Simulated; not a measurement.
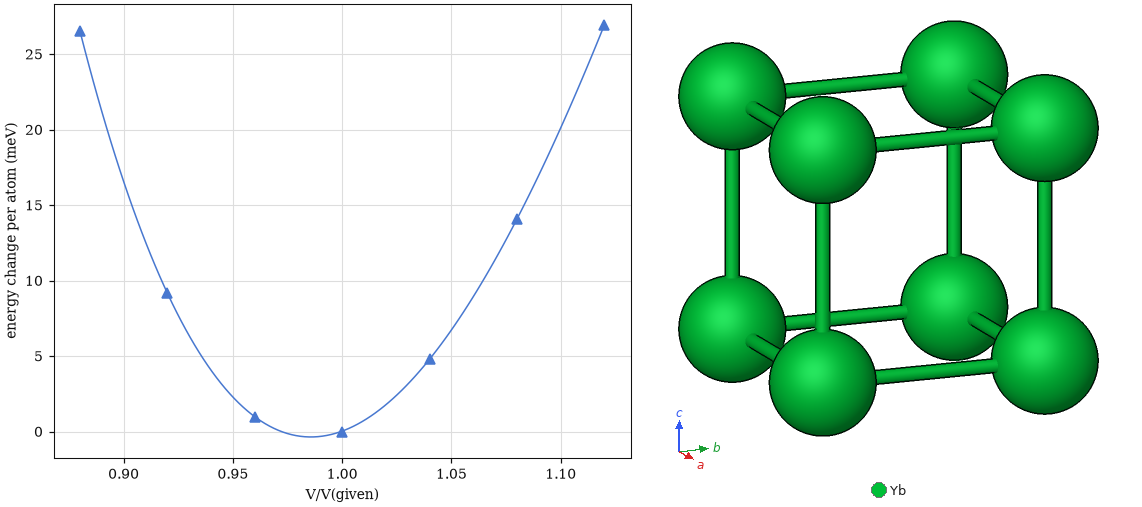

Plotted: energy change per atom against V/V(given) for Yb, space group Pm-3m (No. 221). The conventional cell is drawn beside the plot.

Structure:
```xyz
1
Lattice="3.1292 0.0000 0.0000 0.0000 3.1292 0.0000 0.0000 0.0000 3.1292" Properties=species:S:1:pos:R:3 pbc="T T T"
Yb    0.0000    0.0000    0.0000
```

How it was computed, with an electronic-structure code: plane-wave DFT, scalar-relativistic PAW made under PBE with cores redone for the functional, no dispersion; the given relaxed cell is scaled uniformly, energy at zero smearing counts from the unscaled cell, pressure at the given Fermi-Dirac smearing is positive in compression. Level: LDA, no spin polarisation.

- wave cutoff: 420 eV
- smearing width: 0.1 eV
- k mesh: 11×11×11

V(given) is 30.64 Å³/atom.

This calculation gives: equilibrium volume 30.20 Å³/atom and bulk modulus 19.9 GPa.

Now the level changes from LDA to PBEsol, each curve being scaled from that level's own relaxed cell. How do these quantities change?

The equilibrium volume rises from 30.20 to 33.79 Å³/atom (+12 %) and the bulk modulus falls from 19.9 to 14.1 GPa (−29 %).

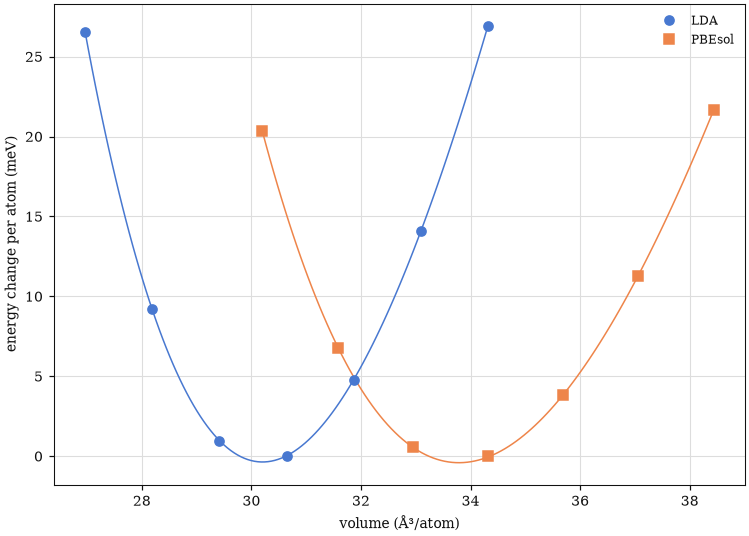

The two results together.

V0 and the bulk modulus come from third-order Birch–Murnaghan fits.

Time and hardware: 14 timed runs behind this took 0.74 to 2.1 s of wall time each (median 1.1 s), on 2 threads of Intel Xeon Platinum 8488C (Sapphire Rapids), where recorded. Launch command of the longest: `dft run input.yaml --threads 2 --pin off --max-ram 5120MiB --backend cpu --events-out ev --progress --plain --runs-dir out`. Some hosts were shared with other jobs. The program was a development build.
